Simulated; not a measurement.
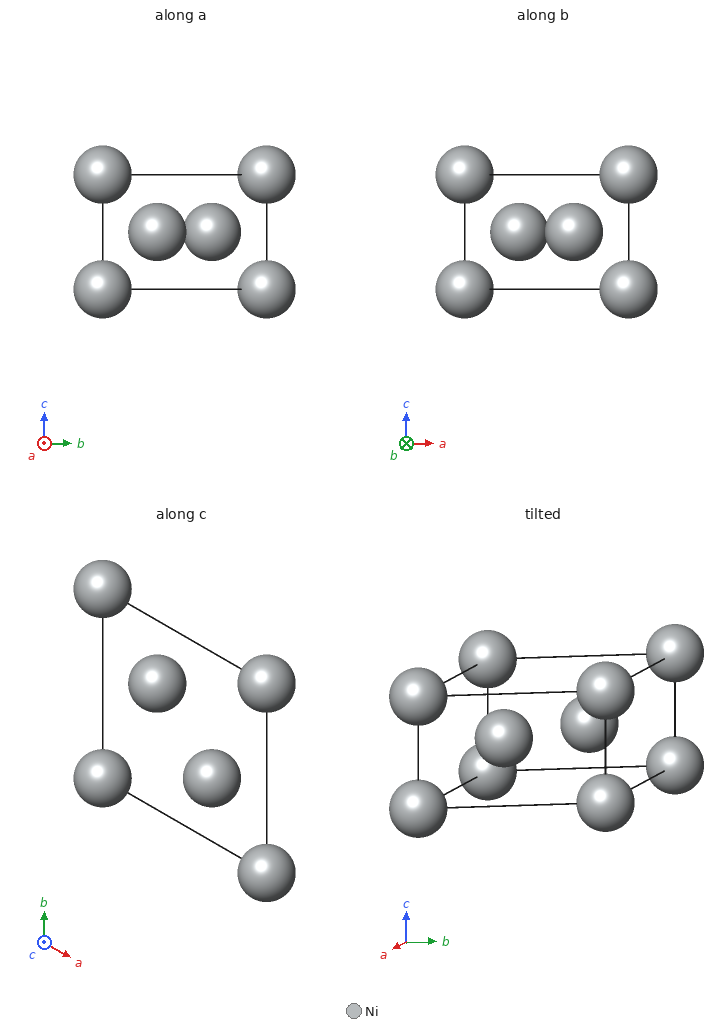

Spheres-only drawing of the structure, looking along the a axis, along the b axis, along the c axis and slightly off an axis. The parallelepiped is the conventional unit cell.

Lattice parameters: a = 3.9897 Å, b = 3.9897 Å, c = 2.4180 Å, α = 90.000°, β = 90.000°, γ = 120.000°.

### Give the structure in the form of a CIF with its space group and independent sites.

```cif
data_structure
_symmetry_space_group_name_H-M 'P 6/m m m'
_symmetry_Int_Tables_number 191
_cell_length_a 3.9897
_cell_length_b 3.9897
_cell_length_c 2.4180
_cell_angle_alpha 90.000
_cell_angle_beta 90.000
_cell_angle_gamma 120.000
_cell_volume 33.33
loop_
_atom_site_label
_atom_site_type_symbol
_atom_site_symmetry_multiplicity
_atom_site_Wyckoff_symbol
_atom_site_fract_x
_atom_site_fract_y
_atom_site_fract_z
_atom_site_occupancy
Ni1 Ni 1 a 0.0000 0.0000 0.0000 1
Ni2 Ni 2 d 0.3333 0.6667 0.5000 1
```

The model was built from a textbook structure type filled with this element (whether it is the usual form wasn't checked). The picture shows the end point of a geometry optimisation with the program, DFT PBE, scalar-relativistic, plane waves, PAW.

Time and hardware: the PBE cell relaxation behind this (3 atoms in its input) took 1.7 min on one thread (processor not recorded). The program was a development build.
